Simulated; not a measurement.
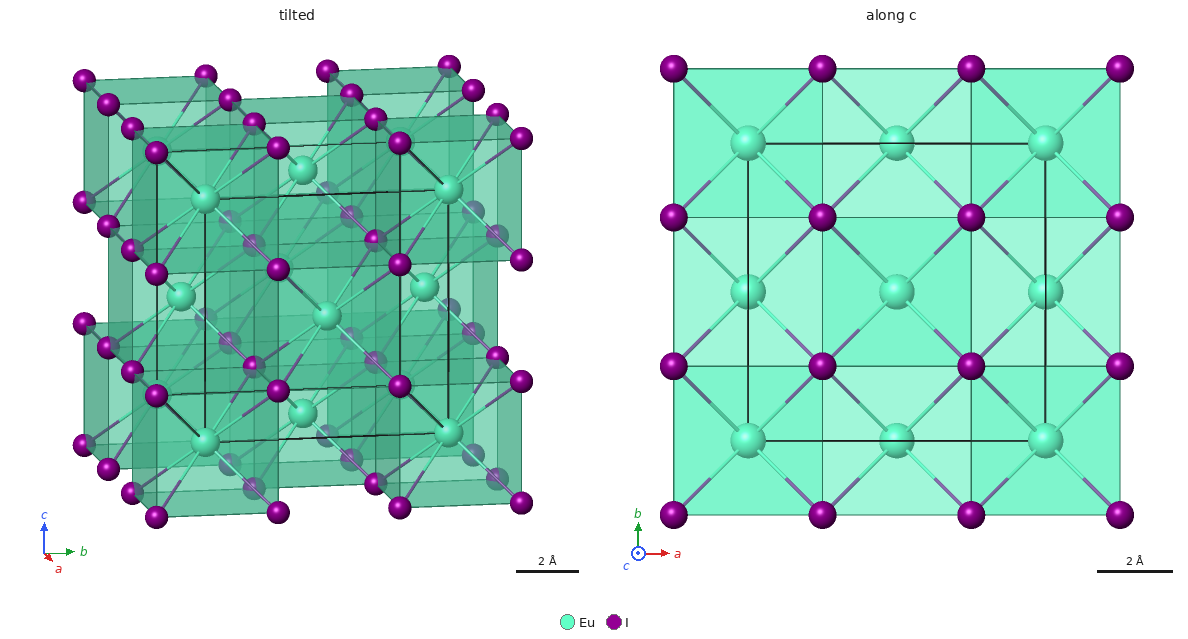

We look at a polyhedral model of the crystal slightly off an axis and along the c axis. Lines trace the edges of the conventional unit cell. Some atoms of the next cells are drawn as well.

EuI$_{2}$, space group Fm-3m (No. 225), a = 8.01 Å, b = 8.01 Å, c = 8.01 Å, α = 90.00°, β = 90.00°, γ = 90.00°.

All computed values are from DFT PBE+U, scalar-relativistic, plane waves, PAW. Settings: a kinetic-energy cutoff of 420 eV, k-points about 0.37 Å⁻¹ apart, Gaussian smearing of 0.05 eV, U_eff = 6.00 eV on Eu f, collinear spins. The state is antiferromagnetic, in a cell of 6 atoms.

**What is the electronic character?**

A semiconductor at this level, with a gap of 2.71 eV on the k-mesh (the true edges may lie between mesh points, so the gap can be somewhat smaller).

**What pressure does the calculation give for this cell?**

The computed pressure is 0.0 GPa, close to zero.

It derives from a structure type filled with these elements by a generator (whether the compound takes this form wasn't checked). Earlier steps of the study may have refined or changed the cell and positions. The program was used for an electronic-structure calculation on it.

Time and hardware: the run behind this (6 atoms in its input, 3 SCF iterations) needed 30 s of wall time on 2 threads of Arm Neoverse V1, with a peak memory of 1 GiB. Launch command: `dft run input.yaml --threads 2 --pin off --max-ram 2662MiB --backend cpu --events-out ev --progress --plain --runs-dir out`. The host was shared with other jobs. The program was a development build.
